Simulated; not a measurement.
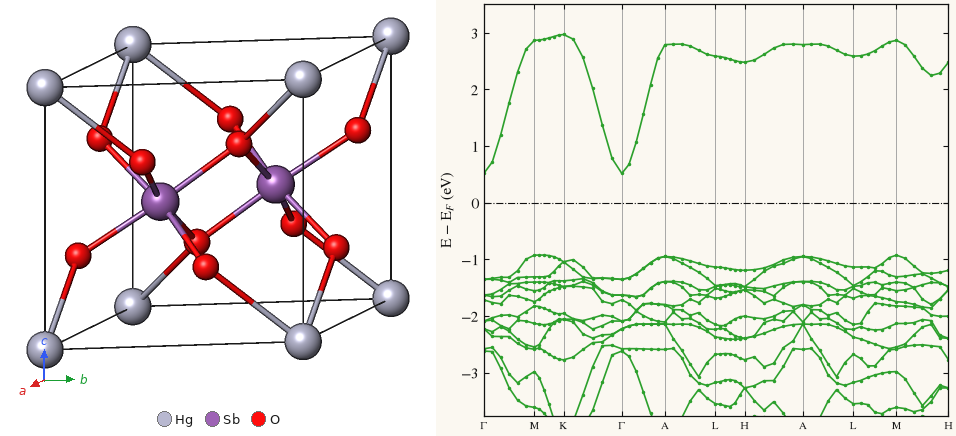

The picture comes from a calculation with the program.

Band structure, beside the structure. Energies are counted from the Fermi level. The path runs straight from each named point to the next. The path has few k points, so lines between them are rough.

Input of the run:

```
crystal:
  lattice:
    - [2.602078, 4.506927, 0.0]
    - [-2.602078, 4.506927, 0.0]
    - [0.0, 0.0, 5.279835]
  atoms:
    - { symbol: Hg, position: [0.0, 0.0, 0.0] }
    - { symbol: Sb, position: [0.33333, 0.33334, 0.5] }
    - { symbol: Sb, position: [0.66667, 0.66666, 0.5] }
    - { symbol: O, position: [0.377, 0.623, 0.2965] }
    - { symbol: O, position: [0.0, 0.377, 0.2965] }
    - { symbol: O, position: [0.623, 0.0, 0.2965] }
    - { symbol: O, position: [0.0, 0.623, 0.7035] }
    - { symbol: O, position: [0.623, 0.377, 0.7035] }
    - { symbol: O, position: [0.377, 0.0, 0.7035] }
  symmetry: { tolerance: 0.0003 }
kpoints:
  mp_grid: { grid: [6, 6, 5], shift: [0, 0, 0] }
  band_path:
    path:
      - [0.0, 0.0, 0.0]
      - [0.5, 0.5, 0.0]
      - [0.33333333, 0.66666667, 0.0]
      - [0.0, 0.0, 0.0]
      - [0.0, 0.0, 0.5]
      - [0.5, 0.5, 0.5]
      - [0.33333333, 0.66666667, 0.5]
      - [0.0, 0.0, 0.5]
      - [0.5, 0.5, 0.5]
      - [0.5, 0.5, 0.0]
      - [0.33333333, 0.66666667, 0.5]
    npoints: 6
magnetization:
  spin_polarized: false
scf:
  occupations: { method: fermi_dirac }
  lower_state_search: "off"
  max_iter: 200
hamiltonian:
  pseudopotentials: { kind: paw }
  xc: r2scan
basis:
  ecutwfc: 500
  fft_grid_basis: typed
output:
  forces: true
  stress: true
  eigenvalues: true
  bader: true
  populations: true
  elf: true
  write_potential: true
  volumetric_format: npy
  dos:
    e_range: [-12, 8]
    de: 0.05
    projected: { site_lists: { Hg: [Hg], O: [O], Sb: [Sb] } }
checkpoint:
  read: saved_state
```

### What does the band structure say about the gap?

The bands leave a gap. The gap along this path is 1.44 eV and indirect, from the valence-band top at M to the conduction-band bottom at Γ; the smallest direct gap is 1.87 eV, at Γ.

### How much do the top valence band and the lowest conduction band disperse along the path?

The top valence band spans 0.4 eV and the lowest conduction band 2.5 eV.

### What are the direct gaps at M, Γ and A?

The direct gaps are 3.79 eV at M, 1.87 eV at Γ and 3.74 eV at A.

The structure was built from a prototype or by substitution, so it need not be a known phase. The atoms aren't at rest in this cell (largest force 1.4 eV/Å), so the relaxed material can differ. The cell is at 5 GPa in this functional. Spin-orbit coupling is left out, which matters for Hg and Sb.

Time and hardware: the run behind this (9 atoms in its input) took 2 min of wall time on one thread (processor not recorded). The program was a development build.
